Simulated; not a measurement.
System: AlIn₂Sb₃.

Input file:

```
crystal:
  lattice:
    - [4.4263912645, 0.0, 0.0]
    - [-2.2131956323, 3.8333672822, 0.0]
    - [0.0, 0.0, 10.8424]
  atoms:
    - { symbol: Al, position: [0.0, 0.0, 0.0] }
    - { symbol: In, position: [0.6666666667, 0.3333333333, 0.6666666667] }
    - { symbol: In, position: [0.3333333333, 0.6666666667, 0.3333333333] }
    - { symbol: Sb, position: [0.6666666667, 0.3333333333, 0.9166666667] }
    - { symbol: Sb, position: [0.3333333333, 0.6666666667, 0.5833333333] }
    - { symbol: Sb, position: [0.0, 0.0, 0.25] }
kpoints:
  mp_grid: { grid: [6, 6, 2] }
hamiltonian:
  xc: pbe
scf:
  occupations: { method: fermi_dirac, width: 0.02 }
relax:
  f_tol: 0.005
  cell: {}
output:
  write_density: true
  write_potential: true
  elf: true
  volumetric_format: npy
```

Run with:

```sh
dft run input.yaml --threads 4 --pin off --max-ram 6451MiB --backend cpu --events-out ev --progress --plain --runs-dir out
```

Below, planes, directions and counts refer to the conventional cell (a = 4.60 Å, b = 4.60 Å, c = 11.26 Å, α = 90.00°, β = 90.00°, γ = 120.00°).

The fields are those of the run's last geometry, not of the input's.

Space group P3m1; started from the ordered alloy on zincblende lattice prototype, which need not be the ambient phase.

Theory: DFT, PBE, plane waves, PAW.

What will maps of the valence pseudo-density and electron localisation function show?

Al–Sb (2.69 Å): ρ at the midpoint is about 0.4 e/Å³; the ELF peaks at about 0.90 between the atoms: localised, covalent bonding.
In–Sb (2.84 Å): ρ is about 0.35 e/Å³ halfway; the ELF peaks at about 0.65 between the atoms.
Al–Sb (2.77 Å): ρ at the midpoint is about 0.36 e/Å³; the ELF peaks at about 0.90 between the atoms, as expected for a covalent bond.

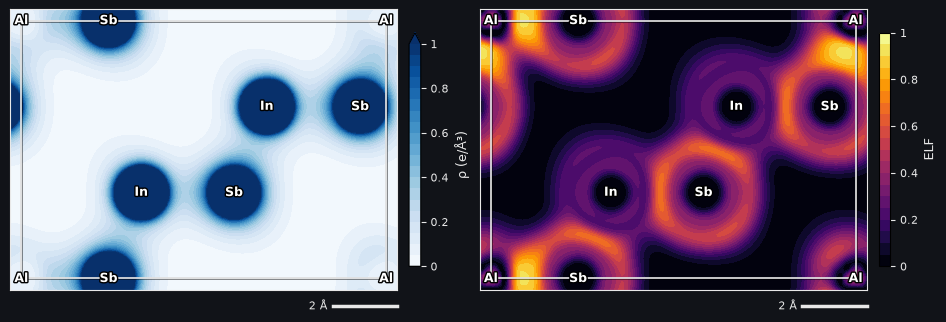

Computed valence pseudo-density and electron localisation function on the (110) plane of the conventional cell, in this order. 

Core electrons are frozen (PAW), and the valence fields are smoothed inside the atomic spheres.

The PBE relaxation behind this (6 atoms in its input) took 13 s of wall time on 4 threads of Intel Xeon Platinum 8488C (Sapphire Rapids), with a peak memory of 0.68 GiB. The host was shared, so the time is rough. The program was a development build.
